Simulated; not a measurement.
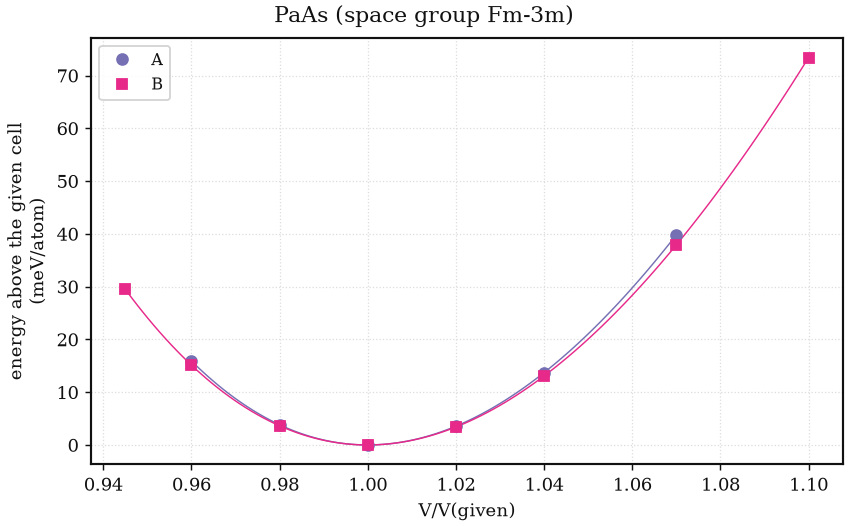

Plotted: energy above the given cell against V/V(given), with one curve for each functional, for PaAs (space group Fm-3m). The labels are replaced by letters. In alphabetical order the cases are: PBE; r2SCAN.

Method: plane-wave density functional theory, PAW datasets, Gaussian smearing 0.05 eV: equation of state, the given cell scaled in volume with shape and atoms relaxed at each volume; third-order Birch-Murnaghan fit. All runs: collinear spin.

```csv
setting,value
PAW set,soft_2
k mesh,10×10×10
```

> Which letter stands for which functional?

A: r2SCAN; B: PBE.

Limits of the calculation: not tested for a lower state; in some of the runs the starting moments died away.

Timing: 14 of the runs behind this (inputs of 2 atoms) needed 15 s to 2.1 min of wall time each (median 22 s), on 2 threads of Arm Neoverse V2 (where recorded). Some hosts were shared with other jobs. The program was a development build.
